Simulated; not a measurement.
System: LiLuF₄, space group P2/m, 6 atoms in the cell, CuTeO4-65 type type.

```yaml
crystal:
  lattice:
    - [4.61521, 0.00000, 0.69148]
    - [0.00000, 3.43596, 0.00000]
    - [-0.43949, 0.00000, 4.64240]
  atoms:
    - { symbol: Li, position: [0.00000, 0.00000, 0.00000] }
    - { symbol: Lu, position: [0.50000, 0.50000, 0.50000] }
    - { symbol: F, position: [0.70478, 0.00000, 0.29630] }
    - { symbol: F, position: [0.19196, 0.50000, 0.19072] }
    - { symbol: F, position: [0.29522, 0.00000, 0.70370] }
    - { symbol: F, position: [0.80804, 0.50000, 0.80928] }
```

Computed with an electronic-structure code: DFT, r2SCAN+rVV10, plane waves, PAW, no spin polarisation, 6×8×6 k mesh, 500 eV cutoff, Fermi-Dirac smearing of 0.03 eV.

What will the density of states look like?

There is a gap; over the k points computed it is 6.53 eV (direct among those points). The upper group of valence states starts about 4.5 eV under the valence-band top, with a gap beneath it; it holds about 38 electrons a cell. Within the window shown, the tallest peak of the filled states lies 0.8 eV under the valence-band top, at about 23 states per eV and cell.

Spin-orbit coupling is left out, which matters for Lu.

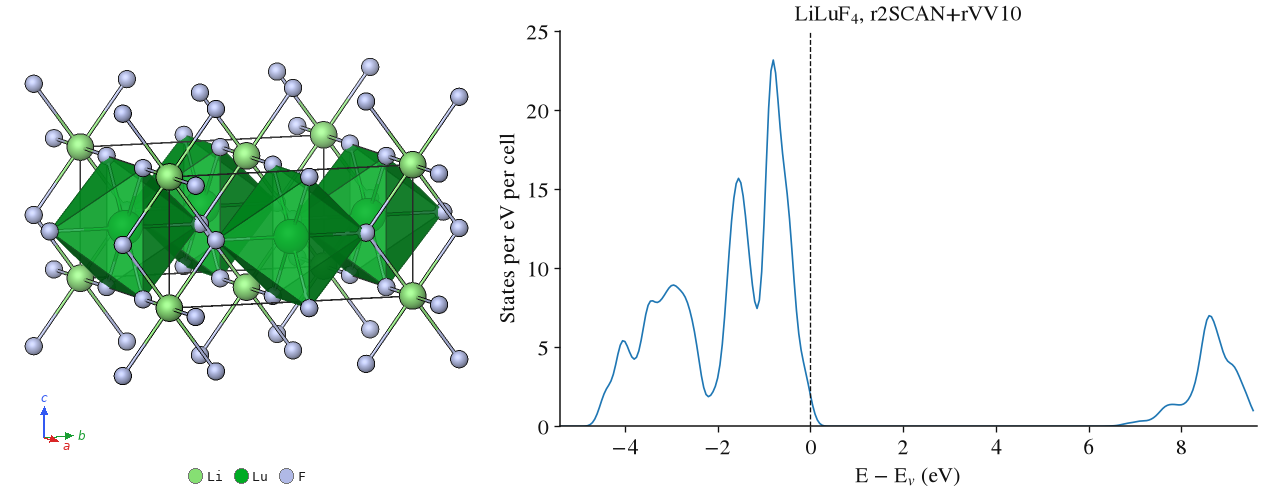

Density of states, beside the structure. Energies are counted from the top of the valence band. The curve is built from the levels of the k mesh with Gaussians 0.3 eV wide, which also blur the band edges.

Time and hardware: the r2SCAN+rVV10 single point behind this (6 atoms in its input) took 84 s of wall time on 2 threads of Intel Xeon at 2.5 GHz (Skylake/Cascade Lake). The command was `dft run input.yaml --threads 2 --pin off --max-ram 2211MiB --backend cpu --events-out ev --progress --plain --runs-dir out`. The host was shared, so the time is rough. The program was a development build.
